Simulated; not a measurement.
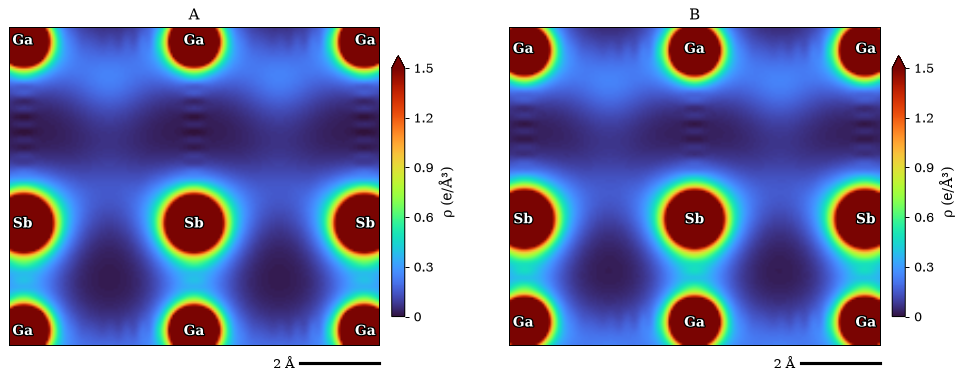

GaSb. The valence charge density (pseudo) of two cells that differ in size and shape, on the (010) plane of each (indices in the axes of the calculation cell), at one length scale and on one colour scale: A has 29.7 Å³ an atom and B 28.0.

Space group P6₃mc; started from the wurtzite prototype, which need not be the ambient phase.

These are results of an electronic-structure code, DFT, PBE, plane waves, PAW, not measurements.

In a PAW calculation such maps are meaningful between the atoms, not at the nuclei.

The larger cell:

```
Ga Sb
1.0
     4.32364    0.00000    0.00000
    -2.16182    3.74438    0.00000
     0.00000    0.00000    7.33356
Ga Sb
2 2
Cartesian
  0.0000 2.4963 0.0149
  2.1618 1.2481 3.6817
  0.0000 2.4963 2.7352
  2.1618 1.2481 6.4020
```

The smaller cell: a = 4.324 Å, b = 4.324 Å, c = 6.906 Å, α = 90.00°, β = 90.00°, γ = 120.00°.

Question: What changes from the larger cell to the smaller?

Answer: From the larger cell to the smaller, one Ga–Sb contact goes from 2.72 to 2.61 Å, and the density at its midpoint from 0.38 to 0.48 e/Å³; the pressure goes from 0.4 to 3.7 GPa.

Of two timed runs behind this (PBE single point; inputs of 4 atoms), the shorter took 8.3 s of wall time and the longer 8.9 s, on 2 threads of AMD EPYC 7R13 (Zen 3). Launch command: `dft run input.yaml --threads 2 --pin off --max-ram 20275MiB --backend cpu --events-out ev --progress --plain --runs-dir out`. The hosts were shared, and the program was a development build.
